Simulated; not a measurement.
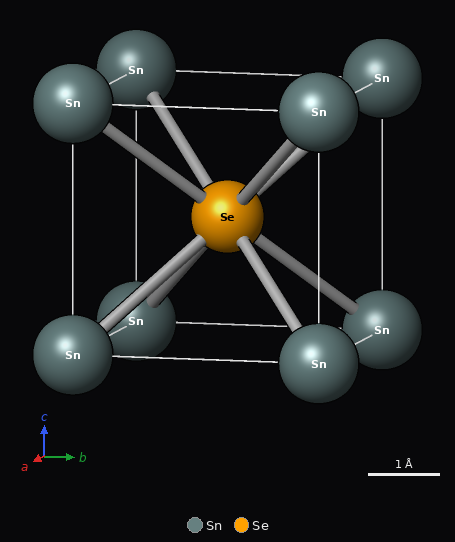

*The structure as given in the input (ball-and-stick view of the cell of the calculation, seen slightly off an axis).*

## SnSe: single-point calculation

System: SnSe (2 atoms in the cell).
Method: DFT, PBE, PAW with the program's default frozen-core files, scalar-relativistic, no spin polarisation.

Its volume is 0.94 times that of the source entry. It belongs to a series of runs on one base structure; here: volume scaled by 0.94, PAW files.

The input:
```yaml
crystal:
  lattice:
    - [3.6053634122, 0.0, 0.0]
    - [0.0, 3.6053634122, 0.0]
    - [0.0, 0.0, 3.6053634122]
  atoms:
    - { symbol: Sn, position: [0.0, 0.0, 0.0] }
    - { symbol: Se, position: [0.5, 0.5, 0.5] }
kpoints:
  mp_grid: { grid: [14, 14, 14] }
scf:
  occupations: { method: fermi_dirac, width: 0.08 }
hamiltonian:
  xc: pbe
  pseudopotentials: { kind: paw }
output:
  forces: true
  stress: true
  eigenvalues: true
  populations: true
  write_density: true
  write_potential: true
  elf: true
  volumetric_format: npy
```

Run on 1 thread of Intel Xeon (Granite Rapids), 64 GiB of memory available, shared host.

Command:
```bash
dft run input.yaml --threads 1 --pin off --max-ram 2048MiB --backend cpu --events-out ev --progress --plain --runs-dir out
```

Log:
```
Engine: dft, x86_64-unknown-linux-gnu
Pseudopotentials: kind: paw
Pseudopotential: Sn, paw, valence charge 14, recommended cutoff 420 eV (normal), Sn.paw
Pseudopotential: Se, paw, valence charge 16, recommended cutoff 420 eV (normal), Se.paw
Functional definition: PBE
  parameter kappa = 0.804
  parameter beta = 0.06672455060314922
  exchange = pbe_x(kappa = kappa, mu = beta*pi^2/3)
  correlation = pbe_c(beta = beta)
Crystal: 2 atoms, lattice volume = 46.865 Å³
Basis set: ecut = 420 eV, 925 PW (Γ), exchange–correlation on 50×50×50 points (8 copies of the dense FFT grid, shifted against one another)
Bands: 19, of which v1, the nominal top of the filled ones, is band 15 counted from 1 (14 counted from 0)
Symmetry: 48 space group operations
Space group: Pm-3m (ITA 221), of the structure as read, at distance tolerance 3.6e-5 Å
k-points: 120 of 2744
Non-local potential: Sn, projectors of the file, l = 0: 2, l = 1: 2, l = 2: 2, l = 3: 2
Non-local potential: Se, projectors of the file, l = 0: 2, l = 1: 2, l = 2: 3, l = 3: 1
PAW form: soft (Blöchl's): semilocal exchange-correlation on the pseudo side does not see the compensation charge
PAW one-centre angular grid: Sn, 590 points (default); XC on 64 Gauss nodes
PAW one-centre angular grid: Se, 590 points (default); XC on 64 Gauss nodes
Initial density: superposition of atomic densities (neutral atoms: chi_scale 0, normalization atom), corrected by the library's trained network
Initial wavefunctions: pseudopotential atomic-orbital guess
Functional: x = pbe(κ = 0.804, μ = 0.2195149727645171), c = pbe(β = 0.06672455060314922)
SCF iter   1: F=—  HF=-11493.636541 eV  |F-HF|=—  |Δ(HF+E_count)|=         —  Δρ=1.86e-3  dr2=2.35e-3  ethr=1.77e-3  ⟨swp⟩=5.6  Hψ=10975  notcnv=0
preconditioner: auto → Kerker (q_TF=auto, 2.533 Å⁻¹)  [metal: Δε(μ)=0.039 eV  Ē_g=17.770 eV  σ=0.080 eV  W_gap=0.12  n_scr=18 (ndim 8)  ℏωp=24.3 eV  f_vac=0.000  D(μ)=1.12/eV (n_scr^D=6)]
SCF iter   2: F=—  HF=-11493.635578 eV  |F-HF|=—  |Δ(HF+E_count)|=   9.63e-4  Δρ=1.03e-3  dr2=8.11e-4  ethr=7.83e-6  ⟨swp⟩=2.0  Hψ=3799  notcnv=0
SCF iter   3: F=—  HF=-11493.635527 eV  |F-HF|=—  |Δ(HF+E_count)|=   5.13e-5  Δρ=3.84e-4  dr2=4.99e-5  ethr=2.70e-6  ⟨swp⟩=2.0  Hψ=3204  notcnv=0
SCF iter   4: F=—  HF=-11493.635537 eV  |F-HF|=—  |Δ(HF+E_count)|=   1.00e-5  Δρ=1.92e-4  dr2=1.37e-5  ethr=1.66e-7  ⟨swp⟩=2.2  Hψ=3798  notcnv=0
SCF iter   5: F=—  HF=-11493.635535 eV  |F-HF|=—  |Δ(HF+E_count)|=   2.32e-6  Δρ=4.88e-5  dr2=7.71e-7  ethr=4.56e-8  ⟨swp⟩=2.0  Hψ=3452  notcnv=0
SCF iter   6: F=—  HF=-11493.635535 eV  |F-HF|=—  |Δ(HF+E_count)|=   5.56e-8  Δρ=3.41e-5  dr2=2.81e-7  ethr=2.57e-9  ⟨swp⟩=2.0  Hψ=4109  notcnv=0
SCF iter   7: F=-11493.635535 eV  HF=-11493.635535 eV  |F-HF|=1.72e-8  |Δ(HF+E_count)|=   2.02e-7  Δρ=6.10e-6  dr2=1.76e-8  ethr=3.33e-10  ⟨swp⟩=6.0  Hψ=14168  notcnv=0
SCF 1 converged in 7 iterations: F = -11493.635535 eV  dr2 = 1.76e-8
  greatest PAW one-centre occupation: 1.000 electrons in one spin orbital (limit 2), on the Se atom at site 1 (counted from 0), in its partial waves of l = 2
SCF converged after 7 iterations
Free energy (F): -11493.635535 eV
Harris-Foulkes:  -11493.635535 eV  (|F-HF|=1.72e-8)
Internal energy: -11493.613256 eV  (E = F + TS)
E sigma→0 (E₀):  -11493.624395 eV
Entropy (-TS):   -0.022279 eV (-11.139 meV/atom)
Fermi energy:    11.050499 eV
--- Per-component energies (eV) ---
  E_band       = -413.591273
  E_kinetic    = 304.451709
  E_local      = -2954.517217  (includes V_loc(G=0)·N_el)
  E_nonlocal   = -628.371890
  E_hartree    = 1595.878197
  E_xc         = -488.088802
  E_vxc        = -195.606978  (∫ρ·V_xc dr)
  E_paw        = -6044.478327  (= ΣΔE_a)
  E_vpaw       = -131.294893  (= ΣTr[D̂ρ^β])
  E_aug_tail   = -0.000621  (compensation charges beyond the density's cutoff)
  E_ewald      = -3278.486304
  E_smearing   = -0.022279  (= −TS)
  E_closure    = -0.000000  (closes the sum)
  Σ components = -11493.635535   (vs F -11493.635535, Δ=0.00e0)
--- Forces (eV/Å), atoms counted from 1 ---
  atom   1  Sn    -0.00000000     0.00000000    -0.00000000
  atom   2  Se    -0.00000000     0.00000000     0.00000000
  max |Σ_I F_I| component: 2.13e-30 eV/Å
--- Stress (GPa, compression-positive) ---
        3.383146       0.000000       0.000000
        0.000000       3.383146       0.000000
        0.000000       0.000000       3.383146
  P = ⅓ Tr σ = 3.3831 GPa (33.831 kbar)
--- Band table (eV; the first three rows and the last of 120) ---
  k-point 0: bands = ["-36.4112", "-36.4112", "-36.4108", "-36.4108", "-36.4108", "-10.5985", "-10.5985", "-10.5089", "-10.5089", "-10.5089", "-3.1249", "5.3954", "8.9553", "8.9553", "8.9553", "15.2692", "15.2692", "17.4676", "17.4676"]
  k-point 1: bands = ["-36.4112", "-36.4111", "-36.4108", "-36.4108", "-36.4108", "-10.5983", "-10.5949", "-10.5101", "-10.5101", "-10.5088", "-3.0838", "5.2338", "8.9683", "9.0035", "9.0035", "15.3195", "15.4556", "17.3025", "17.3025"]
  k-point 2: bands = ["-36.4112", "-36.4110", "-36.4108", "-36.4108", "-36.4107", "-10.5978", "-10.5848", "-10.5136", "-10.5136", "-10.5085", "-2.9634", "4.7906", "9.0433", "9.1451", "9.1451", "15.4703", "15.5266", "16.8471", "16.8471"]
  k-point 119: bands = ["-36.4113", "-36.4113", "-36.4113", "-36.4094", "-36.4094", "-10.5612", "-10.5612", "-10.5612", "-10.4816", "-10.4816", "-0.7603", "6.6496", "7.7389", "7.7389", "7.7389", "9.7350", "9.7350", "9.7350", "25.5722"]
--- Löwdin populations: 2 sites ---
  site symbol       q [e]
     0     Sn     13.6534
     1     Se     16.2636
  spilling = 0.002767 (of n_electrons = 30.000000)
```

File populations.tsv:
```
# site	symbol	l	j	q
# orbitals = lowdin
# n_electrons = 30.000000
# spilling = 0.002767
0	Sn	0_5S	-	1.853443
0	Sn	1_5P	-	1.802174
0	Sn	2_4D	-	9.997734
1	Se	0_4S	-	1.869427
1	Se	1_4P	-	4.394468
1	Se	2_3D	-	9.999747
```

File rho_z.tsv:
```
# z_ang	rho[e/angstrom^3]
# format = dft-planar-average/11
# lattice	3.605363412	0.000000000	0.000000000
# lattice	0.000000000	3.605363412	0.000000000
# lattice	0.000000000	0.000000000	3.605363412
# sites	2
# site	50	0.000000000	0.000000000	0.000000000
# site	34	1.802681706	1.802681706	1.802681706
0.000000	1.015686e0
0.144215	9.392977e-1
0.288429	7.528311e-1
0.432644	5.452753e-1
0.576858	3.853496e-1
0.721073	2.933327e-1
0.865287	2.586603e-1
1.009502	2.639179e-1
1.153716	3.126225e-1
1.297931	4.400704e-1
1.442145	7.073374e-1
1.586360	1.119627e0
1.730574	1.475570e0
1.874789	1.475570e0
2.019004	1.119627e0
2.163218	7.073374e-1
2.307433	4.400704e-1
2.451647	3.126225e-1
2.595862	2.639179e-1
2.740076	2.586603e-1
2.884291	2.933327e-1
3.028505	3.853496e-1
3.172720	5.452753e-1
3.316934	7.528311e-1
3.461149	9.392977e-1
```

File v_z.tsv:
```
# z_ang	v_es[eV]	v_tot[eV]
# format = dft-planar-average/11
# xc	pbe
# density_cutoff_ev	1680
# datasets	Sn=:simpson_from_first_knot:soft	Se=:simpson_from_first_knot:soft
# lattice	3.605363412	0.000000000	0.000000000
# lattice	0.000000000	3.605363412	0.000000000
# lattice	0.000000000	0.000000000	3.605363412
# sites	2
# site	50	0.000000000	0.000000000	0.000000000
# site	34	1.802681706	1.802681706	1.802681706
0.000000	9.834987e0	-2.220457e0
0.144215	9.543663e0	-2.312570e0
0.288429	8.828504e0	-2.594488e0
0.432644	8.099084e0	-2.798697e0
0.576858	7.761303e0	-2.621895e0
0.721073	7.987952e0	-2.026128e0
0.865287	8.423942e0	-1.447738e0
1.009502	8.542485e0	-1.377184e0
1.153716	8.360442e0	-1.688432e0
1.297931	8.221197e0	-2.023663e0
1.442145	8.225765e0	-2.269833e0
1.586360	8.267638e0	-2.465254e0
1.730574	8.296426e0	-2.594940e0
1.874789	8.296426e0	-2.594940e0
2.019004	8.267638e0	-2.465254e0
2.163218	8.225765e0	-2.269833e0
2.307433	8.221197e0	-2.023663e0
2.451647	8.360442e0	-1.688432e0
2.595862	8.542485e0	-1.377184e0
2.740076	8.423942e0	-1.447738e0
2.884291	7.987952e0	-2.026128e0
3.028505	7.761303e0	-2.621895e0
3.172720	8.099084e0	-2.798697e0
3.316934	8.828504e0	-2.594488e0
3.461149	9.543663e0	-2.312570e0
```

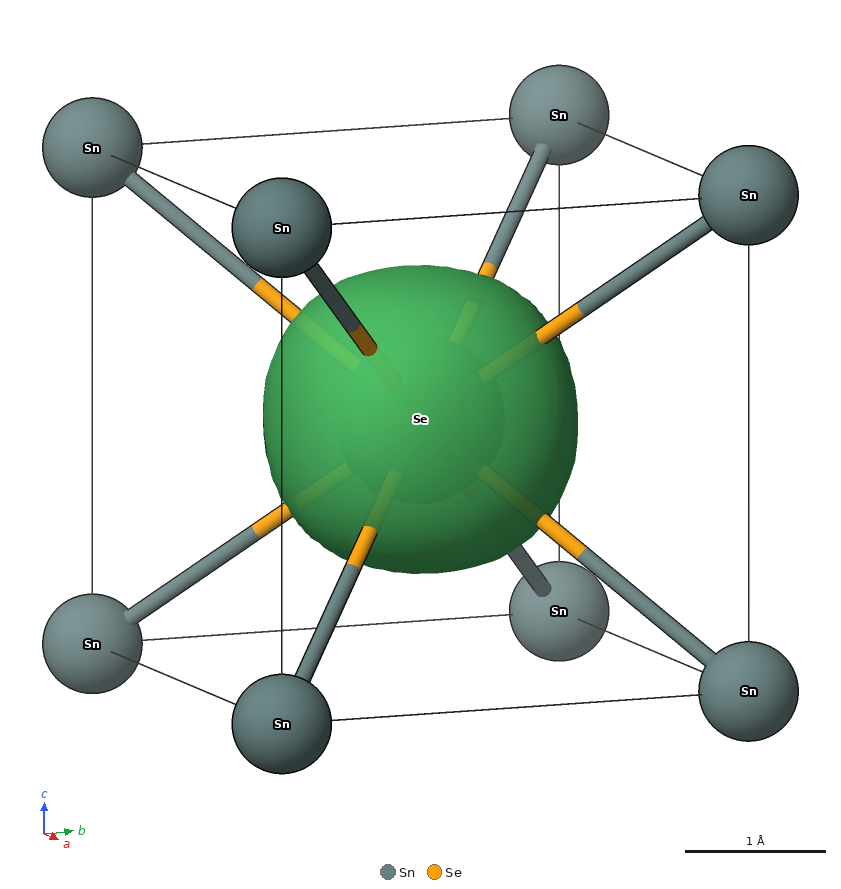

*Isosurface of the ELF at 0.7 (green), seen slightly off an axis. Only the valence region is drawn (cores and ρ < 0.01 e/Å³ removed). Sticks mark near contacts. The outline is the cell set on symmetry axes.*

Profiles from the grid: Sn–Se (3.12 Å): the ELF peaks at about 0.80 in the valence shell of Se, 0.9 Å from its nucleus, and drops to about 0.30 between the two atoms (a polar contact without a shared pair, in a metal). The plotted fields are those of the smooth pseudo-waves, so they aren't physical inside the PAW spheres.

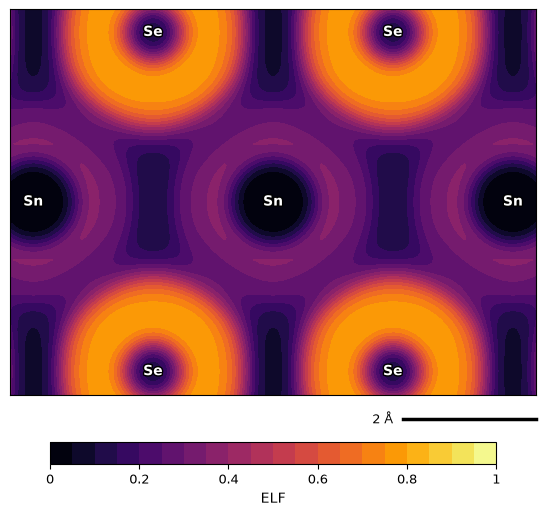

*Electron localisation function on the (101) plane of the conventional cell.*

Sn–Se (3.12 Å): the ELF peaks at about 0.80 in the valence shell of Se, 0.9 Å from its nucleus, and drops to about 0.30 between the two atoms; no shared pair; the contact is polar.

Summary:

| quantity | value |
| --- | --- |
| outcome | converged |
| space group (tolerance 0.01 Å) | Pm-3m (221) |
| electrons treated | 30 |
| free energy | −11493.6355 eV |
| Fermi energy | 11.050 eV |
| pressure | 3.38 GPa |
| largest force (length of the vector) | under 0.001 eV/Å |
| wall time | 3.8 s |
| peak memory | 0.42 GiB |
